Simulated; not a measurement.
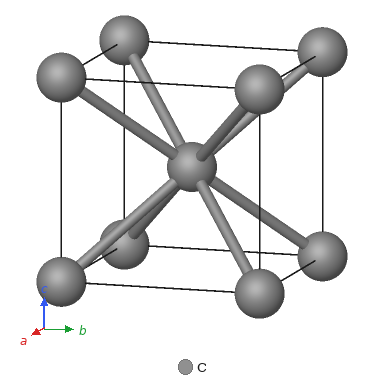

System: C, space group Im-3m (No. 229). The picture shows the conventional cell.

Structure:
```yaml
crystal:
  lattice:
    - [-1.17205, 1.17205, 1.17205]
    - [1.17205, -1.17205, 1.17205]
    - [1.17205, 1.17205, -1.17205]
  atoms:
    - { symbol: C, position: [0.00000, 0.00000, 0.00000] }
```

Input of one of the runs behind the figure:
```
crystal:
  lattice:
    - [-1.1562124898, 1.1562124898, 1.1562124898]
    - [1.1562124898, -1.1562124898, 1.1562124898]
    - [1.1562124898, 1.1562124898, -1.1562124898]
  atoms:
    - { symbol: C, position: [0.0, 0.0, 0.0] }
hamiltonian:
  xc: pbesol
  pseudopotentials:
    kind: paw
    paw:
      C: "pseudopotentials/C.paw"
basis:
  ecutwfc: 420
  fft_grid_basis: typed
kpoints:
  mp_grid: { grid: [21, 21, 21], shift: [0, 0, 0] }
magnetization:
  spin_polarized: false
scf:
  occupations: { method: fermi_dirac, width: 0.1 }
  lower_state_search: "off"
output:
  stress: true
  write_density: true
  write_potential: true
  elf: true
  volumetric_format: npy
```

Method: plane-wave DFT, scalar-relativistic PAW made under PBE with cores redone for the functional, no dispersion; the given relaxed cell is scaled uniformly, energy at zero smearing counts from the unscaled cell, pressure at the given Fermi-Dirac smearing is positive in compression. Level: PBEsol, no spin polarisation.

wave cutoff 420 eV; smearing width 0.1 eV; k mesh 21×21×21.

V(given) is 6.44 Å³/atom.

Predict the energy change per atom and pressure against V/V(given). The V/V(given) takes the values 0.88, 0.92, 0.96, 1.00, 1.04, 1.08, 1.12.

A third-order Birch–Murnaghan fit gives V0 = 6.42 Å³/atom, B0 = 215 GPa and B′ = 4.0. The energy change per atom is 73.42 meV at V/V(given) 0.88 and 53.52 meV at 1.12; the lowest computed point is at V/V(given) 1.00 (0.00 meV), in a single well. The pressure falls from 34.51 GPa at V/V(given) 0.88 to −19.23 GPa at 1.12, and changes sign near 1.00.

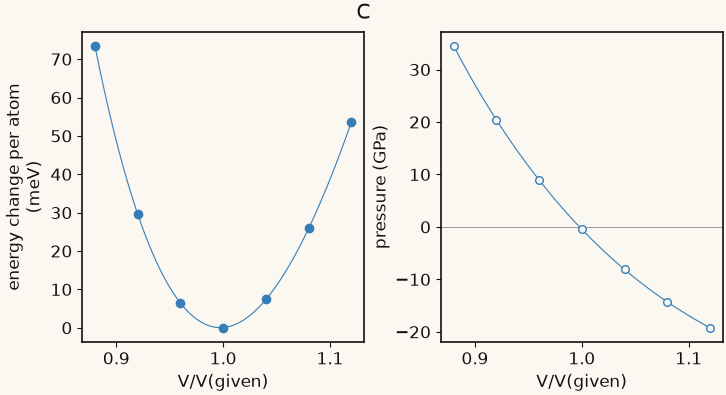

Timing: 7 timed runs behind this (PBEsol equation of state) took 0.69 to 0.96 s of wall time each (median 0.92 s), on 2 threads (processor not recorded). The program was a development build.
